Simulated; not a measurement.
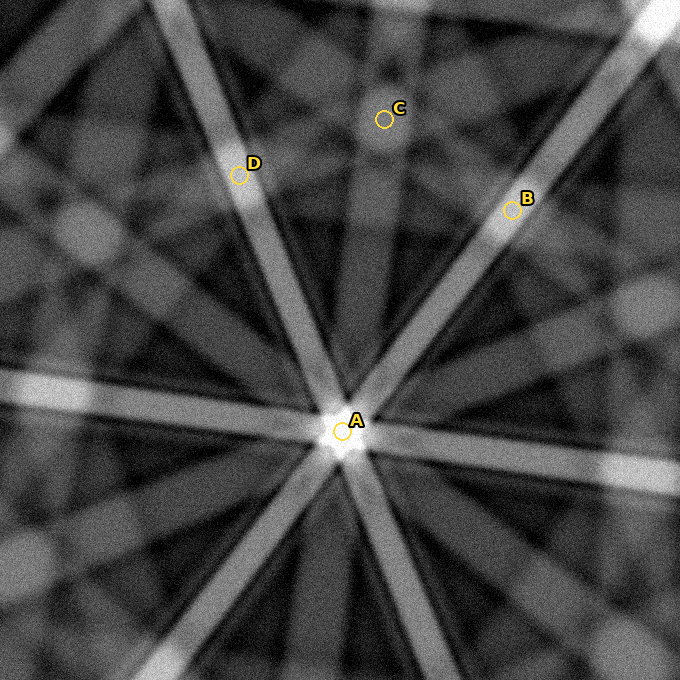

Simulated Kikuchi (electron backscatter) pattern at 15 kV: kinematic bands of width 2θ(Bragg) in gnomonic projection, seen from the camera side; the frame spans ±31° from its centre. Crystal: Ni, space group P6/mmm (No. 191), a = 2.412 Å, c = 2.348 Å (hexagonal axes). Structure: coordinates from a relaxation with DFT PBE, scalar-relativistic, plane waves, PAW; the starting structure was generated, so it need not be a known form of this composition.

Pole A is [001] and pole B is [102].

> Index the poles C and D.

C is [213], 30.7° from A and 14.8° from B. D is [112], 27.2° from A and 26.4° from B.

> Which band joins A and B, and how wide is it?

It comes from the planes common to both zones. The strongest order is 0 1 0 with d = 2.089 Å, so the band is 2θ = 2.7° wide (λ = 0.0994 Å). Other orders of the same planes (0 2 0) lie on the same centre line with other widths.

Time and hardware: the PBE cell relaxation behind this took 2.1 min on one thread (processor not recorded). The program was a development build.
